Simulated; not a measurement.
Mg (P6/mmm, No. 191): coordinates from a relaxation with DFT, PBEsol, plane waves (420 eV) with PAW, scalar-relativistic; the starting structure was generated, so it need not be a known form of this composition.

```
Mg
1.0
     5.07337    0.00000    0.00000
    -2.53668    4.39366    0.00000
     0.00000    0.00000    3.07367
Mg
3
Direct
  0.00000 0.00000 0.00000
  0.33333 0.66667 0.50000
  0.66667 0.33333 0.50000
```

> What will a HAADF-like image along [001] show? The image is simulated as a sum over atoms of Z^1.7, blurred by a 1.30 Å probe (no channelling). The probe carries 15 % of its weight in a tail 2.5 times as wide. Shot noise and a slight drift were added.

The columns repeat on a hexagonal net with a repeat of 2.93 Å (plane group p6mm). All columns are alike (Mg). The shortest distance between visible columns is 2.93 Å in projection. Along the beam the structure repeats every 3.07 Å (by the cell; the image doesn't show it).

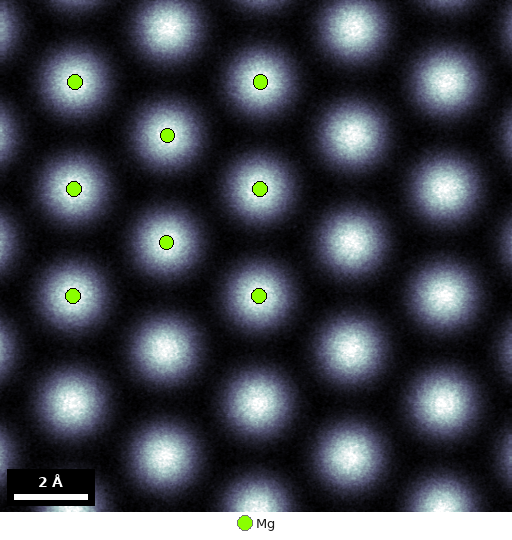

The simulated image, with the columns of the model marked in one corner.

Run time: the PBEsol relaxation behind this (3 atoms in its input) needed 4.8 s (wall time) on 2 threads of AMD EPYC 7R43 (Zen 3). The host was shared, and the program was a development build.
